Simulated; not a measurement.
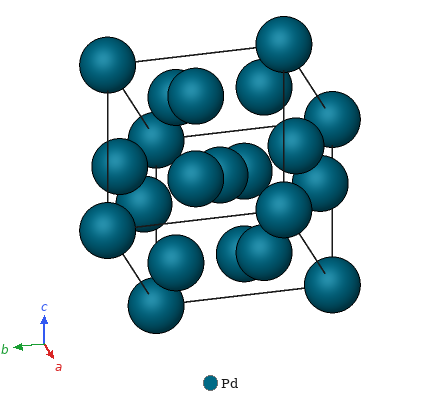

Pd (Pm-3n, No. 223): the geometry relaxed with DFT, PBEsol, plane waves (420 eV) with PAW, scalar-relativistic; the starting structure was generated, so it need not be a known form of this composition.

```
Pd
1.0
     4.92792    0.00000    0.00000
     0.00000    4.92792    0.00000
     0.00000    0.00000    4.92792
Pd
8
Direct
  0.00000 0.00000 0.00000
  0.50000 0.50000 0.50000
  0.25000 0.00000 0.50000
  0.75000 0.00000 0.50000
  0.50000 0.25000 0.00000
  0.50000 0.75000 0.00000
  0.00000 0.50000 0.25000
  0.00000 0.50000 0.75000
```

**What will an integrated-DPC-like image along [111] show? Simulated as the projected potential of neutral atoms (B = 0.3 Å²) blurred by a 0.50 Å probe, the thin-sample limit of integrated differential phase contrast. Shot noise and a slight drift were added.**

The columns repeat on a hexagonal net with a repeat of 4.02 Å (plane group p6mm). The brightest columns hold 2 Pd per repeat; in falling brightness follow 1 Pd (about 50 %). Brightness is counted from the darkest point of the image. The shortest distance between visible columns is 1.01 Å in projection (between Pd columns). Along the beam the structure repeats every 8.54 Å (by the cell; the image doesn't show it).

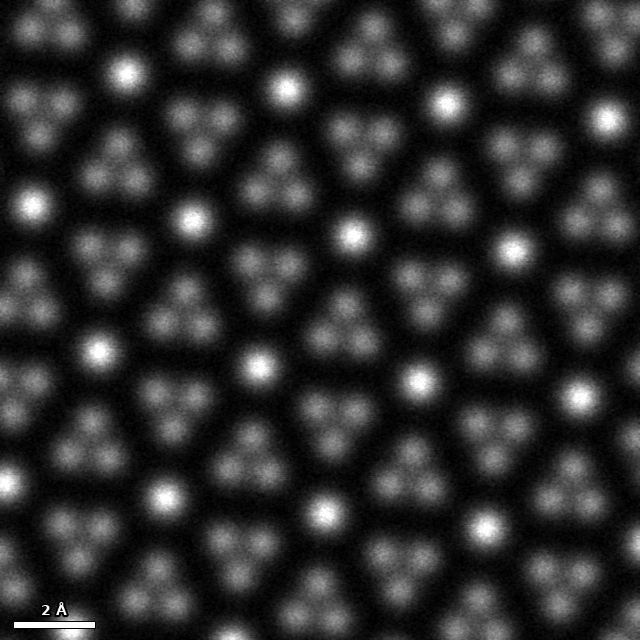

The simulated image.

Time and hardware: the PBEsol relaxation behind this (8 atoms in its input) took 35 s (wall time) on 4 threads of Intel Xeon Platinum 8259CL (Skylake/Cascade Lake), with a peak memory of 0.64 GiB. Command: `dft run input.yaml --threads 4 --pin off --max-ram 8192MiB --backend cpu --events-out ev --progress --plain --runs-dir out`. The host was shared, and the program was a development build.
